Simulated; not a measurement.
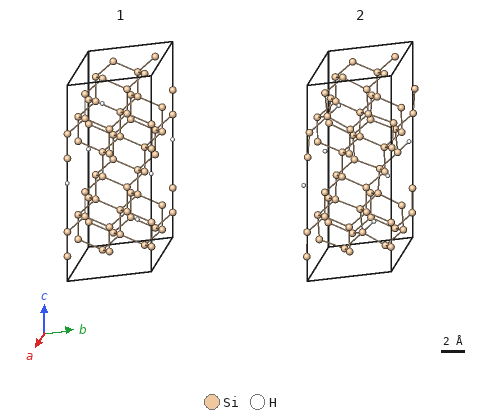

Two geometries of a defect cell of composition Si₁₆H, drawn at one scale. One is the start of a relaxation, the other its converged end. The picture is a ball-and-stick view of the conventional cell (3 times the calculation's cell) (origin shifted), seen from a free direction. Lengths and directions refer to the drawn axes.

These are results of an electronic-structure code, DFT PBEsol, scalar-relativistic, plane waves, PAW, not measurements. Settings: plane-wave cutoff 420 eV; k-point mesh 2 × 2 × 2; occupations gaussian; smearing width 0.05 eV; collinear spin; atoms relaxed in a fixed cell; force threshold 0.03 eV/Å; at most 60 steps.

### Which geometry has the lower energy?

Structure 2 is the relaxed one. It is an interstitial H in diamond Si. The run was meant to prepare an end point of a later path (interstitial hop) calculation, from a guessed geometry. The largest move is that of the H atom, 0.35 Å roughly along [0 −3 −1]. Largest moves by element: H 0.35 Å, Si 0.32 Å. The lattice vectors keep their values. Near-neighbour distances that change, for instance: H–Si 2.319 → 1.713 Å, Si–Si 2.351 → 2.502 Å, Si–Si 2.351 → 2.392 Å, Si–Si 2.351 → 2.331 Å. New near contacts form: H–Si (2.32 → 1.71 Å). Bond angles that change, for instance: Si–Si–Si 109.5° → 96.2°, Si–Si–Si 109.5° → 100.9°, Si–Si–Si 109.5° → 117.5°. After 8 accepted moves (10 points after the start) the energy has fallen by 0.121 eV per cell of the calculation. Largest force component: 0.31 eV/Å at the start, 0.02 eV/Å at the end. The line search rejected the trial steps at points 6, 9 of the run, counted from 0. The forces were under the threshold at step 2 (counted from 0), but the run went on from there. The program noted that the starting moments weren't kept. Cost: 120 s on 2 threads of Arm Neoverse V1, on a shared host, peak memory 0.72 GiB.

Limits of the set-up: the k-point mesh may be coarse for a cell with partly filled bands; the periodic images lie only 7.7 Å apart, so the values are limited by the cell's size.
